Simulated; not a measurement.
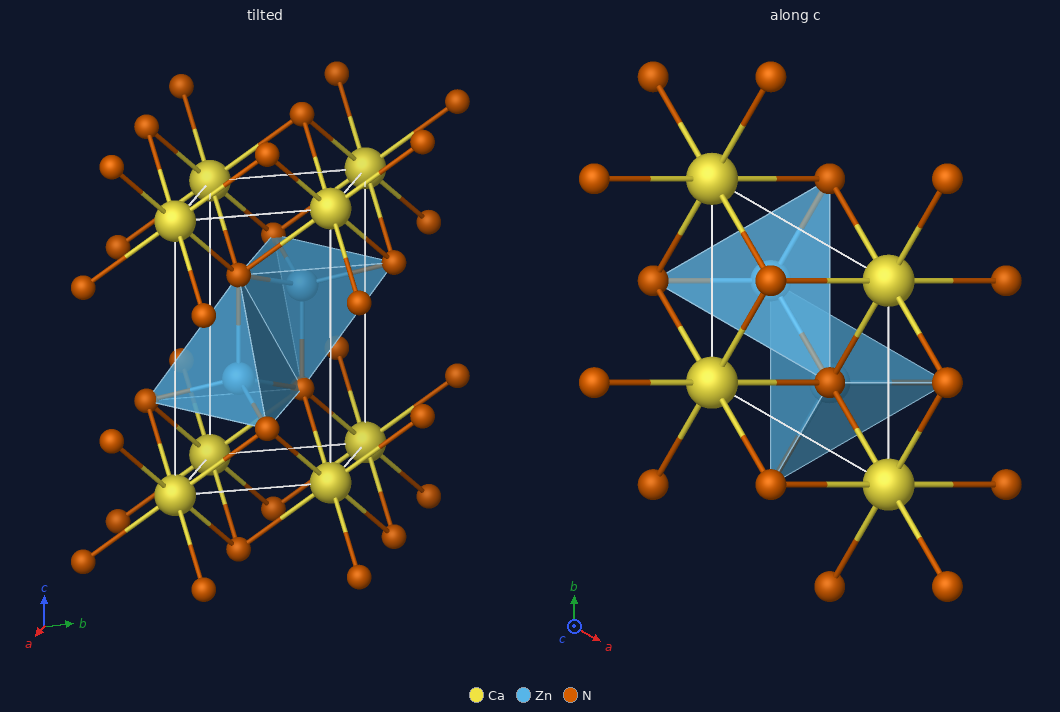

Structure drawing (polyhedral), viewed slightly off an axis and along the c axis. Atoms at the boundary of the conventional unit cell (the box) are drawn once for each face, edge or corner they touch. A few atoms beyond the faces are included.

CaZn2N2, CaAl₂Si₂ type, space group P-3m1 (No. 164), a = 3.440 Å, b = 3.440 Å, c = 5.978 Å, α = 90.00°, β = 90.00°, γ = 120.00°. Starting structure: a structure type filled with these elements by a generator (whether the compound takes this form wasn't checked). Earlier steps of the study may have refined or changed the cell and positions. It was run through an electronic-structure code as a DFT input.

This one geometry was computed with an electronic-structure code (DFT, plane waves, PAW) at six levels of theory: LDA, dielectric-dependent PBE0 (fraction 1/eps_inf of PBE), r2SCAN, PBE, PBE0 and HSE06. It was relaxed beforehand with r2SCAN.

> Which level gives the highest pressure at this volume, and what does that say about its equilibrium volume?

Highest: PBE (4.0 GPa), which points to the largest equilibrium volume. Lowest, with the smallest volume: LDA (-7.0 GPa). Levels within 0.5 GPa of each other can't be told apart.

> How does the band gap change with the level of theory?

PBE: a gap of 0.76 eV, direct; LDA: a gap of 0.76 eV, direct; r2SCAN: a gap of 1.13 eV, direct; dielectric-dependent PBE0 (fraction 1/eps_inf of PBE): a gap of 1.64 eV, direct; HSE06: a gap of 1.89 eV, direct; PBE0: a gap of 2.56 eV, direct.

> Collect the results in a table.

| level | cutoff (eV) | k-mesh of the run's cell | gap (eV) | pressure (GPa) |
| --- | --- | --- | --- | --- |
| LDA | 420 | 12×12×4 | 0.76 | -7.0 |
| dielectric-dependent PBE0 (fraction 1/eps_inf of PBE) | 420 | 6×6×4 | 1.64 | 2.3 |
| r2SCAN | 500 | 12×12×4 | 1.13 | 0.0 |
| PBE | 420 | 12×12×4 | 0.76 | 4.0 |
| PBE0 | 420 | 6×6×4 | 2.56 | 0.7 |
| HSE06 | 420 | 6×6×4 | 1.89 | 0.9 |

Gaps are taken on the k-mesh or band path of each run.

Timing: 6 timed runs behind this (inputs of 5 atoms) took 2.5 s to 2.5 min of wall time each (median 32 s), on 4 threads of Intel Xeon Platinum 8375C (Ice Lake). For example: LDA single point, 2.5 s; PBE band structure, 3.3 s; r2SCAN single point, 5.4 s; PBE0 single point, 58 s; HSE06 single point, 62 s. Launch command: `dft run input.yaml --threads 4 --pin off --max-ram 7372MiB --backend cpu --events-out ev --progress --plain --runs-dir out`. Each time covers all that its run computed. The hosts were shared, and the program was a development build.
